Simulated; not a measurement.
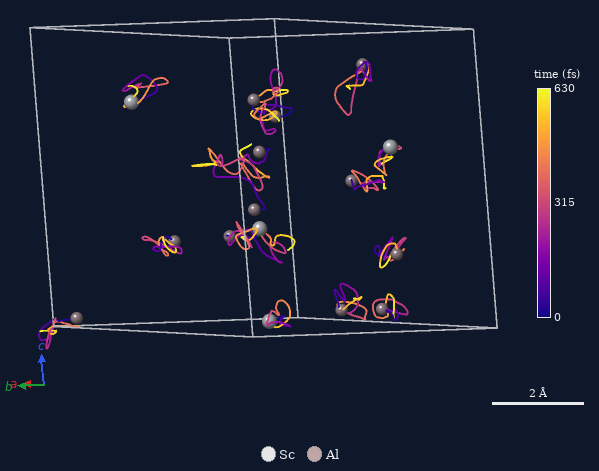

A Born-Oppenheimer molecular dynamics run of an amorphous cell of composition ScAl₃ (16 atoms in the cell), 630 fs long. It starts from the last geometry of an earlier run, with fresh velocities. Lines trace each atom's path, coloured by time; spheres stand at the starting positions. Seen from a free direction in the simulation cell.

All numbers below come from DFT PBE, scalar-relativistic, plane waves, PAW. Set-up: plane-wave cutoff 420 eV; k-point mesh 1 × 1 × 1; Fermi-Dirac smearing 0.129 eV; volume 1.12 times that of the reference cell; set temperature 1500 K; time step 3 fs.

Question: Describe the motion.

Answer: Root-mean-square distances from the starting positions over the second half, with the common drift of all atoms taken out: Al 0.73 Å, Sc 0.67 Å. Against the typical shortest distance between atoms in the first frame, about 2.5 Å these are large excursions, but over 630 fs one can't yet tell strong vibration from the start of diffusion.

Limits of the set-up: the k-point mesh may be coarse for a cell with partly filled bands; the periodic images lie only 6.6 Å apart, so the values are limited by the cell's size.

The PBE dynamics run behind this (16 atoms in its input) took 6.9 min (wall time) on 2 threads of Intel Xeon at 2.5 GHz (Skylake/Cascade Lake), with a peak memory of 0.44 GiB. The command was `dft run input.yaml --threads 2 --pin off --max-ram 5120MiB --backend cpu --events-out ev --progress --plain --runs-dir out`. The host was shared, and the program was a development build.
